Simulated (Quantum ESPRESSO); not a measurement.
# WS2: geometry relaxation (part 1 of 4)

System: WS2 (3 atoms in the cell).
Method: Kohn-Sham DFT of a periodic cell, PBE, SSSP 1.3 efficiency PBE, no spin polarisation (Quantum ESPRESSO 7.5).

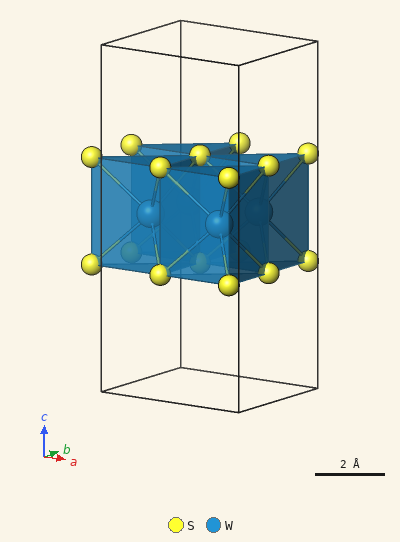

Figure 1. The structure as given in the input (polyhedral view of the 2 × 2 repeat of the cell, with the vacuum cut short, seen slightly off an axis; polyhedra are completed across the faces of the cell).

**Results in brief**

| quantity | value |
| --- | --- |
| outcome | converged |
| electrons treated | 26 |
| free energy | −2823.4540 eV |
| Fermi energy | 0.811 eV |
| gap on the k-point mesh | 2.03 eV |
| final volume | 185.65 Å³ |
| largest force (length of the vector) at the end | 0.006 eV/Å |
| hardware | 1 thread of AMD EPYC 7571, 128 GiB of memory available, shared host |
| wall time | 16 min |
| peak memory | 1.3 GiB |

**Notes**

Notes on the run: negative rho. Spin–orbit coupling is left out, which matters for W.

**Input**
```
&CONTROL
  calculation = 'relax'
  prefix = 'pwscf'
  outdir = './tmp'
  pseudo_dir = './pseudo'
  tprnfor = .true.
  disk_io = 'low'
  nstep = 40
  forc_conv_thr = 0.0004
  etot_conv_thr = 1d-05
/
&SYSTEM
  ibrav = 0
  nat = 3
  ntyp = 2
  ecutwfc = 55
  ecutrho = 440
  nbnd = 20
  occupations = 'smearing'
  smearing = 'gaussian'
  degauss = 0.00146997
/
&ELECTRONS
  conv_thr = 6d-10
  electron_maxstep = 120
  mixing_beta = 0.5
/
&IONS
  ion_dynamics = 'bfgs'
/
ATOMIC_SPECIES
S     32.0600 s_pbe_v1.4.uspp.F.UPF
W    183.8400 W_pbe_v1.2.uspp.F.UPF
CELL_PARAMETERS angstrom
   3.2160600000    0.0000000000    0.0000000000
  -1.6080300000    2.7305780981    0.0000000000
   0.0000000000    0.0000000000   21.1400000000
ATOMIC_POSITIONS crystal
S      0.6666666667    0.3333333333    0.4257332072
W      0.3333333333    0.6666666667    0.5000000000
S      0.6666666667    0.3333333333    0.5742667928
K_POINTS automatic
10 10 1 0 0 0
```

Run as:
```bash
OMP_NUM_THREADS=1 pw.x -in pw.in > pw.out
```

**What the program printed**
```
This program is part of the open-source Quantum ESPRESSO suite
     for quantum simulation of materials; please cite
         "P. Giannozzi et al., J. Phys.:Condens. Matter 21 395502 (2009);
         "P. Giannozzi et al., J. Phys.:Condens. Matter 29 465901 (2017);
         "P. Giannozzi et al., J. Chem. Phys. 152 154105 (2020);
          URL
     in publications or presentations arising from this work. More details at

     Message from routine setup:
     using ibrav=0 with symmetry is DISCOURAGED, use correct ibrav instead

     G-vector sticks info
     --------------------
     sticks:   dense  smooth     PW     G-vecs:    dense   smooth      PW
     Sum        1087     551    163               195025    69095   11449

     Using Slab Decomposition

     bravais-lattice index     =            0
     lattice parameter (alat)  =       6.0775  a.u.
     unit-cell volume          =    1252.7959 (a.u.)^3
     number of atoms/cell      =            3
     number of atomic types    =            2
     number of electrons       =        26.00
     number of Kohn-Sham states=           20
     kinetic-energy cutoff     =      55.0000  Ry
     charge density cutoff     =     440.0000  Ry
     scf convergence threshold =      6.0E-10
     mixing beta               =       0.5000
     number of iterations used =            8  plain     mixing
     energy convergence thresh.=      1.0E-05
     force convergence thresh. =      4.0E-04
     Exchange-correlation= SLA  PW   PBE  PBE
                           (   1   4   3   4   0   0   0)
     nstep                     =           40

     celldm(1)=   6.077473  celldm(2)=   0.000000  celldm(3)=   0.000000
     celldm(4)=   0.000000  celldm(5)=   0.000000  celldm(6)=   0.000000

     crystal axes: (cart. coord. in units of alat)
               a(1) = (   1.000000   0.000000   0.000000 )
               a(2) = (  -0.500000   0.849045   0.000000 )
               a(3) = (   0.000000   0.000000   6.573260 )

     reciprocal axes: (cart. coord. in units 2 pi/alat)
               b(1) = (  1.000000  0.588897 -0.000000 )
               b(2) = (  0.000000  1.177795  0.000000 )
               b(3) = (  0.000000 -0.000000  0.152132 )

     PseudoPot. # 1 for S  read from file:
     s_pbe_v1.4.uspp.F.UPF
     Pseudo is Ultrasoft + core correction, Zval =  6.0
     Generated by new atomic code, or converted to UPF format
     Using radial grid of  907 points,  6 beta functions with:
                l(1) =   0
                l(2) =   0
                l(3) =   1
                l(4) =   1
                l(5) =   2
                l(6) =   2
     Q(r) pseudized with  8 coefficients,  rinner =    1.300   1.300   1.300
                                                       1.300   1.300

     PseudoPot. # 2 for W  read from file:
     W_pbe_v1.2.uspp.F.UPF
     Pseudo is Ultrasoft + core correction, Zval = 14.0
     Generated by new atomic code, or converted to UPF format
     Using radial grid of  923 points,  8 beta functions with:
                l(1) =   0
                l(2) =   0
                l(3) =   0
                l(4) =   1
                l(5) =   1
                l(6) =   2
                l(7) =   2
                l(8) =   3
     Q(r) pseudized with  6 coefficients,  rinner =    1.350   1.350   1.350
                                                       1.350   1.350   1.350
                                                       1.350

     atomic species   valence    mass     pseudopotential
     S                 6.00    32.06000     S ( 1.00)
     W                14.00   183.84000     W ( 1.00)

      4 Sym. Ops. (no inversion) found

   Cartesian axes

     site n.     atom                  positions (alat units)
         1        S      tau(   1) = (   0.5000000   0.2830148   2.7984553  )
         2        W      tau(   2) = (  -0.0000000   0.5660297   3.2866302  )
         3        S      tau(   3) = (   0.5000000   0.2830148   3.7748052  )

     number of k points=    31  Gaussian smearing, width (Ry)=  0.0015
                       cart. coord. in units 2pi/alat
        k(    1) = (   0.0000000   0.0000000   0.0000000), wk =   0.0200000
        k(    2) = (   0.0000000   0.1177795   0.0000000), wk =   0.0400000
        k(    3) = (   0.0000000   0.2355589   0.0000000), wk =   0.0400000
        k(    4) = (   0.0000000   0.3533384   0.0000000), wk =   0.0400000
        k(    5) = (   0.0000000   0.4711178   0.0000000), wk =   0.0400000
        k(    6) = (   0.0000000  -0.5888973   0.0000000), wk =   0.0200000
        k(    7) = (   0.1000000   0.0588897   0.0000000), wk =   0.0800000
        k(    8) = (   0.1000000   0.1766692   0.0000000), wk =   0.0800000
        k(    9) = (   0.1000000   0.2944486   0.0000000), wk =   0.0800000
        k(   10) = (   0.1000000   0.4122281   0.0000000), wk =   0.0800000
        k(   11) = (   0.1000000   0.5300075   0.0000000), wk =   0.0800000
        k(   12) = (   0.2000000   0.1177795   0.0000000), wk =   0.0800000
        k(   13) = (   0.2000000   0.2355589   0.0000000), wk =   0.0800000
        k(   14) = (   0.2000000   0.3533384   0.0000000), wk =   0.0800000
        k(   15) = (   0.2000000   0.4711178   0.0000000), wk =   0.0800000
        k(   16) = (   0.2000000   0.5888973   0.0000000), wk =   0.0400000
        k(   17) = (   0.2000000   0.0000000   0.0000000), wk =   0.0400000
        k(   18) = (   0.3000000   0.1766692   0.0000000), wk =   0.0800000
        k(   19) = (   0.3000000   0.2944486   0.0000000), wk =   0.0800000
        k(   20) = (   0.3000000   0.4122281   0.0000000), wk =   0.0800000
        k(   21) = (   0.3000000   0.5300075   0.0000000), wk =   0.0800000
        k(   22) = (   0.3000000  -0.0588897   0.0000000), wk =   0.0800000
        k(   23) = (   0.4000000   0.2355589   0.0000000), wk =   0.0800000
        k(   24) = (   0.4000000   0.3533384   0.0000000), wk =   0.0800000
        k(   25) = (   0.4000000   0.4711178   0.0000000), wk =   0.0800000
        k(   26) = (   0.4000000   0.5888973   0.0000000), wk =   0.0400000
        k(   27) = (   0.4000000  -0.1177795   0.0000000), wk =   0.0800000
        k(   28) = (   0.4000000   0.0000000   0.0000000), wk =   0.0400000
        k(   29) = (  -0.5000000  -0.2944486   0.0000000), wk =   0.0400000
        k(   30) = (  -0.5000000  -0.1766692   0.0000000), wk =   0.0800000
        k(   31) = (  -0.5000000  -0.0588897   0.0000000), wk =   0.0800000

     Dense  grid:   195025 G-vectors     FFT dimensions: (  45,  40, 270)

     Smooth grid:    69095 G-vectors     FFT dimensions: (  30,  30, 192)

     Initial potential from superposition of free atoms

     starting charge      25.8996, renormalised to      26.0000

     negative rho (up, down):  6.310E-02 0.000E+00
     Starting wfcs are   21 randomized atomic wfcs

     Self-consistent Calculation

     iteration #  1     ecut=    55.00 Ry     beta= 0.50
     Davidson diagonalization with overlap
     ethr =  1.00E-02,  avg # of iterations =  5.4

     Threshold (ethr) on eigenvalues was too large:
     Diagonalizing with lowered threshold

     Davidson diagonalization with overlap
     ethr =  3.44E-04,  avg # of iterations =  5.0

     negative rho (up, down):  6.528E-02 0.000E+00

     total energy              =    -207.50010521 Ry
     estimated scf accuracy    <       0.10122609 Ry

     iteration #  2     ecut=    55.00 Ry     beta= 0.50
     Davidson diagonalization with overlap
     ethr =  3.89E-04,  avg # of iterations =  3.2

     negative rho (up, down):  6.678E-02 0.000E+00

     total energy              =    -207.50972900 Ry
     estimated scf accuracy    <       0.02995696 Ry

     iteration #  3     ecut=    55.00 Ry     beta= 0.50
     Davidson diagonalization with overlap
     ethr =  1.15E-04,  avg # of iterations =  6.0

     negative rho (up, down):  6.746E-02 0.000E+00

     total energy              =    -207.51531179 Ry
     estimated scf accuracy    <       0.03395553 Ry

     iteration #  4     ecut=    55.00 Ry     beta= 0.50
     Davidson diagonalization with overlap
     ethr =  1.15E-04,  avg # of iterations =  1.9

     negative rho (up, down):  6.848E-02 0.000E+00

     total energy              =    -207.51984551 Ry
     estimated scf accuracy    <       0.00072835 Ry

     iteration #  5     ecut=    55.00 Ry     beta= 0.50
     Davidson diagonalization with overlap
     ethr =  2.80E-06,  avg # of iterations =  8.4

     negative rho (up, down):  6.849E-02 0.000E+00

     total energy              =    -207.51996365 Ry
     estimated scf accuracy    <       0.00015203 Ry

     iteration #  6     ecut=    55.00 Ry     beta= 0.50
     Davidson diagonalization with overlap
     ethr =  5.85E-07,  avg # of iterations =  2.0

     negative rho (up, down):  6.841E-02 0.000E+00

     total energy              =    -207.51998677 Ry
     estimated scf accuracy    <       0.00000433 Ry

     iteration #  7     ecut=    55.00 Ry     beta= 0.50
     Davidson diagonalization with overlap
     ethr =  1.67E-08,  avg # of iterations =  4.7

     negative rho (up, down):  6.837E-02 0.000E+00

     total energy              =    -207.51998983 Ry
     estimated scf accuracy    <       0.00000069 Ry

     iteration #  8     ecut=    55.00 Ry     beta= 0.50
     Davidson diagonalization with overlap
     ethr =  2.65E-09,  avg # of iterations =  3.6

     negative rho (up, down):  6.833E-02 0.000E+00

     total energy              =    -207.51999000 Ry
     estimated scf accuracy    <       0.00000003 Ry

     iteration #  9     ecut=    55.00 Ry     beta= 0.50
     Davidson diagonalization with overlap
     ethr =  1.09E-10,  avg # of iterations =  3.9

     negative rho (up, down):  6.833E-02 0.000E+00

     total energy              =    -207.51999001 Ry
     estimated scf accuracy    <       0.00000003 Ry

     iteration # 10     ecut=    55.00 Ry     beta= 0.50
     Davidson diagonalization with overlap
     ethr =  1.08E-10,  avg # of iterations =  2.0

     negative rho (up, down):  6.833E-02 0.000E+00

     End of self-consistent calculation

          k = 0.0000 0.0000 0.0000 (  8589 PWs)   bands (ev):

   -74.9247 -39.1622 -39.0257 -38.9951 -15.6333 -14.0021  -7.2174  -3.8494
    -3.6080  -2.9955  -2.5379  -2.4565  -0.9270   1.9074   2.0641   2.0872
     2.2333   4.0551   4.4388   4.5661

          k = 0.0000 0.1178 0.0000 (  8566 PWs)   bands (ev):

   -74.9230 -39.1562 -39.0339 -39.0285 -15.4663 -13.9391  -7.0179  -4.0474
    -3.6864  -3.4987  -2.8058  -2.2346  -1.0072   1.8600   1.9172   1.9282
     2.2210   4.4249   4.6407   4.9954

          k = 0.0000 0.2356 0.0000 (  8626 PWs)   bands (ev):

   -74.9186 -39.1403 -39.1150 -39.0552 -15.0022 -13.7645  -6.5219  -4.9478
    -4.2861  -3.3723  -3.2585  -2.3410  -1.4008   1.4581   1.6527   2.0256
     2.8615   5.0386   5.2178   5.6837

          k = 0.0000 0.3533 0.0000 (  8656 PWs)   bands (ev):

   -74.9132 -39.2202 -39.1205 -39.0815 -14.3559 -13.5248  -6.4248  -5.3791
    -5.1068  -3.9193  -2.7508  -2.6799  -1.9616   1.5778   1.5925   2.5461
     3.4021   5.7093   6.0596   6.3595

          k = 0.0000 0.4711 0.0000 (  8646 PWs)   bands (ev):

   -74.9088 -39.3039 -39.1045 -39.1027 -13.7409 -13.3057  -7.0342  -5.7644
    -5.2417  -4.2887  -2.9058  -2.3968  -1.9802   1.8004   2.0508   2.9911
     3.6896   5.0767   6.5675   6.6381

          k = 0.0000-0.5889 0.0000 (  8656 PWs)   bands (ev):

   -74.9071 -39.3356 -39.1107 -39.0984 -13.4721 -13.2144  -7.3236  -6.0192
    -5.2652  -4.4175  -2.9730  -2.2846  -1.7556   1.9853   2.4262   3.1162
     3.7709   4.2587   6.6476   6.9333

          k = 0.1000 0.0589 0.0000 (  8585 PWs)   bands (ev):

   -74.9232 -39.1566 -39.0529 -39.0066 -15.4722 -13.9435  -7.0249  -4.2039
    -3.5223  -3.5011  -2.7219  -2.2846  -1.0208   1.7311   1.8466   2.0631
     2.3361   4.4217   4.6344   4.9883

          k = 0.1000 0.1767 0.0000 (  8600 PWs)   bands (ev):

   -74.9202 -39.1456 -39.0967 -39.0376 -15.1562 -13.8246  -6.6646  -4.7476
    -4.0157  -3.3567  -3.3431  -2.1294  -1.2624   1.4374   1.7951   1.7955
     2.8211   4.8659   5.0272   5.5120

          k = 0.1000 0.2944 0.0000 (  8642 PWs)   bands (ev):

   -74.9152 -39.1798 -39.1278 -39.0740 -14.5974 -13.6149  -6.2349  -5.4029
    -4.6975  -4.0684  -3.0780  -2.2884  -1.7184   1.2116   1.7977   2.0680
     3.4436   5.5924   5.7632   6.2573

          k = 0.1000 0.4122 0.0000 (  8648 PWs)   bands (ev):

   -74.9103 -39.2656 -39.1099 -39.1064 -13.9537 -13.3775  -6.6514  -5.5367
    -5.2428  -4.3421  -3.0718  -2.6613  -1.8203   1.4439   2.0768   2.6201
     3.7446   5.9334   6.5491   6.6432

          k = 0.1000 0.5300 0.0000 (  8641 PWs)   bands (ev):

   -74.9072 -39.3186 -39.1257 -39.0988 -13.4898 -13.2125  -7.1115  -6.0668
    -5.2024  -4.4137  -3.0160  -2.9300  -1.5468   1.8594   2.4084   3.1372
     3.5791   4.7502   7.1526   7.2280

          k = 0.2000 0.1178 0.0000 (  8580 PWs)   bands (ev):

   -74.9192 -39.1418 -39.1322 -39.0279 -15.0246 -13.7818  -6.5441  -5.0472
    -4.3246  -3.2411  -3.0957  -2.3836  -1.4422   1.3843   1.7927   2.0174
     2.9365   5.0259   5.1955   5.6741

          k = 0.2000 0.2356 0.0000 (  8605 PWs)   bands (ev):

   -74.9156 -39.1888 -39.1289 -39.0577 -14.6137 -13.6286  -6.2447  -5.4640
    -4.7416  -3.9808  -2.9830  -2.2833  -1.7508   1.2285   1.8340   2.0540
     3.4907   5.5858   5.7470   6.2543

          k = 0.2000 0.3533 0.0000 (  8630 PWs)   bands (ev):

   -74.9112 -39.2463 -39.1129 -39.1064 -14.0480 -13.4150  -6.3821  -5.3993
    -5.3005  -4.4837  -3.4506  -2.4145  -1.7659   1.2511   2.1589   2.2754
     3.9458   6.3974   6.6040   6.6976

          k = 0.2000 0.4711 0.0000 (  8643 PWs)   bands (ev):

   -74.9077 -39.2850 -39.1532 -39.0999 -13.5250 -13.2159  -6.6787  -6.1282
    -5.0486  -4.4338  -3.9989  -2.8122  -1.4978   1.5983   2.4517   2.6000
     4.0858   5.7221   7.1850   7.5579

          k = 0.2000 0.5889 0.0000 (  8637 PWs)   bands (ev):

   -74.9063 -39.2977 -39.1729 -39.0950 -13.3040 -13.1317  -6.7784  -6.4129
    -5.1303  -4.3280  -4.0986  -3.0477  -1.2146   1.5033   2.7394   2.8315
     4.0703   5.0595   7.2545   8.4659

          k = 0.2000 0.0000 0.0000 (  8587 PWs)   bands (ev):

   -74.9206 -39.1467 -39.1064 -39.0204 -15.1728 -13.8365  -6.6813  -4.8138
    -4.0030  -3.3347  -3.2334  -2.1470  -1.2729   1.4022   1.8374   1.8530
     2.8248   4.8570   5.0098   5.5045

          k = 0.3000 0.1767 0.0000 (  8606 PWs)   bands (ev):

   -74.9143 -39.2313 -39.1234 -39.0513 -14.4012 -13.5617  -6.4501  -5.4713
    -5.1351  -3.7497  -2.7129  -2.5937  -1.9980   1.5546   1.6808   2.5622
     3.4694   5.7281   6.0153   6.3259

          k = 0.3000 0.2944 0.0000 (  8636 PWs)   bands (ev):

   -74.9112 -39.2749 -39.1123 -39.0808 -13.9930 -13.4120  -6.6856  -5.5463
    -5.3144  -4.2388  -2.9390  -2.6523  -1.8494   1.4533   2.1178   2.6145
     3.8186   5.8722   6.5163   6.6142

          k = 0.3000 0.4122 0.0000 (  8660 PWs)   bands (ev):

   -74.9082 -39.2908 -39.1385 -39.1013 -13.5485 -13.2367  -6.7008  -6.1146
    -5.0905  -4.3988  -3.9158  -2.8086  -1.5218   1.5844   2.4709   2.6083
     4.1260   5.6272   7.2543   7.5392

          k = 0.3000 0.5300 0.0000 (  8668 PWs)   bands (ev):

   -74.9063 -39.2715 -39.2034 -39.0945 -13.2540 -13.1113  -6.5519  -6.4024
    -5.1541  -4.6984  -4.2080  -3.1503  -1.0475   1.1482   2.4937   3.0064
     4.5122   5.6310   6.4486   8.2582

          k = 0.3000-0.0589 0.0000 (  8601 PWs)   bands (ev):

   -74.9162 -39.1875 -39.1302 -39.0501 -14.6372 -13.6442  -6.2513  -5.4551
    -4.7068  -3.9745  -3.0224  -2.3124  -1.6846   1.2316   1.7773   2.1804
     3.4071   5.5674   5.7241   6.2356

          k = 0.4000 0.2356 0.0000 (  8619 PWs)   bands (ev):

   -74.9103 -39.3106 -39.1085 -39.0699 -13.8083 -13.3629  -7.0708  -5.7641
    -5.3045  -4.0964  -2.9481  -2.2256  -2.0260   1.7965   2.0489   3.0260
     3.7684   5.0036   6.5928   6.6190

          k = 0.4000 0.3533 0.0000 (  8644 PWs)   bands (ev):

   -74.9086 -39.3251 -39.1024 -39.0959 -13.5519 -13.2665  -7.1520  -6.0449
    -5.2434  -4.2814  -2.9498  -2.8836  -1.5868   1.8086   2.4393   3.1504
     3.6779   4.6526   7.1920   7.3028

          k = 0.4000 0.4711 0.0000 (  8672 PWs)   bands (ev):

   -74.9072 -39.3029 -39.1518 -39.0974 -13.3515 -13.1701  -6.7888  -6.3796
    -5.1593  -4.2556  -4.0292  -3.0724  -1.2269   1.4566   2.7643   2.7707
     4.1409   5.0108   7.3971   8.4695

          k = 0.4000 0.5889 0.0000 (  8661 PWs)   bands (ev):

   -74.9067 -39.2714 -39.1964 -39.0956 -13.2783 -13.1282  -6.5341  -6.3644
    -5.1625  -4.7246  -4.1723  -3.1750  -1.0058   1.0893   2.5063   2.9226
     4.5391   5.6724   6.4825   8.2485

          k = 0.4000-0.1178 0.0000 (  8619 PWs)   bands (ev):

   -74.9116 -39.2700 -39.1134 -39.0787 -14.0160 -13.4257  -6.6498  -5.5297
    -5.3143  -4.2031  -3.0435  -2.6980  -1.7388   1.4891   1.9586   2.7442
     3.7069   5.9405   6.4889   6.6039

          k = 0.4000 0.0000 0.0000 (  8605 PWs)   bands (ev):

   -74.9122 -39.2430 -39.1153 -39.0938 -14.0945 -13.4465  -6.3358  -5.3694
    -5.3252  -4.4290  -3.5301  -2.4534  -1.6544   1.2706   2.0029   2.4041
     3.8690   6.3488   6.5619   6.7639

          k =-0.5000-0.2944 0.0000 (  8640 PWs)   bands (ev):

   -74.9087 -39.3407 -39.1028 -39.0769 -13.5495 -13.2808  -7.3655  -6.0040
    -5.3024  -4.2178  -3.0230  -2.0930  -1.8315   1.9284   2.4200   3.1637
     3.8564   4.1810   6.7646   6.9531

          k =-0.5000-0.1767 0.0000 (  8639 PWs)   bands (ev):

   -74.9087 -39.3227 -39.1028 -39.0957 -13.5624 -13.2719  -7.1320  -6.0399
    -5.2454  -4.2582  -2.9758  -2.9299  -1.5287   1.8347   2.3065   3.2612
     3.5732   4.7118   7.1646   7.3119
```
